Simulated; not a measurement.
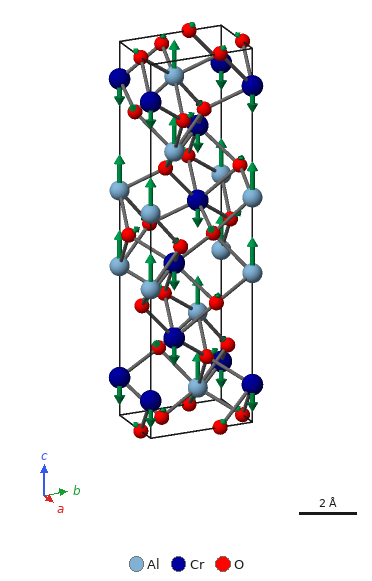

The lowest optical mode of solid AlCrO3 (a generated structure), space group R32 (No. 155), at the zone centre. Displacements are drawn as green arrows; their common scale and sign are arbitrary. Style: ball-and-stick. Shown: the conventional cell (3 times the calculation's cell), slightly off an axis. Lengths and directions refer to the drawn axes.

These are results of DFT PBE, scalar-relativistic, plane waves, PAW, not measurements.

Input file:
```yaml
crystal:
  lattice:
    - [2.4567927475, 1.4184299541, 4.46819691]
    - [-2.4567927475, 1.4184299541, 4.46819691]
    - [0.0, -2.8368599082, 4.46819691]
  atoms:
    - { symbol: Al, position: [0.3987563416, 0.3987563416, 0.3987563416] }
    - { symbol: Al, position: [0.6012436584, 0.6012436584, 0.6012436584] }
    - { symbol: Cr, position: [0.1002082296, 0.1002082296, 0.1002082296], spin: 2.62 }
    - { symbol: Cr, position: [0.8997917704, 0.8997917704, 0.8997917704], spin: 2.62 }
    - { symbol: O, position: [0.3171250951, 0.0, 0.6828749049] }
    - { symbol: O, position: [0.0, 0.6828749049, 0.3171250951] }
    - { symbol: O, position: [0.6828749049, 0.3171250951, 0.0] }
    - { symbol: O, position: [0.2051583653, 0.5, 0.7948416347] }
    - { symbol: O, position: [0.7948416347, 0.2051583653, 0.5] }
    - { symbol: O, position: [0.5, 0.7948416347, 0.2051583653] }
basis:
  ecutwfc: 420
kpoints:
  mp_grid: { grid: [6, 6, 6] }
hamiltonian:
  xc: pbe
scf:
  occupations: { method: gaussian, width: 0.02 }
output:
  eigenvalues: true
  populations: true
magnetization:
  spin_polarized: true
phonons:
  method: dfpt
  dielectric: true
  rigid_motions: translations
  eigenvectors: true
  qmesh: [2, 2, 2]
  temperatures: { t_max: 1000, t_step: 100 }
  qpath:
    path:
      - [[0.0, 0.0, 0.0], [0.5, 0.5, 0.5], [0.76615025, 0.23384975, 0.5]]
      - [[0.5, -0.23384975, 0.23384975], [0.5, 0.0, 0.0], [0.0, 0.0, 0.0], [0.36692487, -0.36692487, 0.0]]
      - [[0.63307513, 0.0, 0.36692487], [0.5, 0.0, 0.5], [0.0, 0.0, 0.0]]
    npoints: 8
```

Run as
```bash
dft run input.yaml --threads 4 --pin off --max-ram 8192MiB --backend cpu --events-out ev --progress --plain --runs-dir out
```

Frequencies are those without the non-analytic (LO–TO) term.

Is this crystal at a minimum with respect to the drawn distortion?

Yes: this softest mode has a real frequency, and so have all others here. That speaks for this wave vector alone: the rest of the zone isn't judged here. This is the A₂ mode at 260 cm⁻¹, the lowest optical level, infrared-active by symmetry. The kinetic energy is shared as Al 51 %, Cr 44 %, O 5 %.

The PBE phonon run behind this took 13 min (wall time) on 4 threads of Intel Xeon 6975P-C (Granite Rapids), with a peak memory of 3.3 GiB. The host was shared, so the time is rough. The program was a development build.
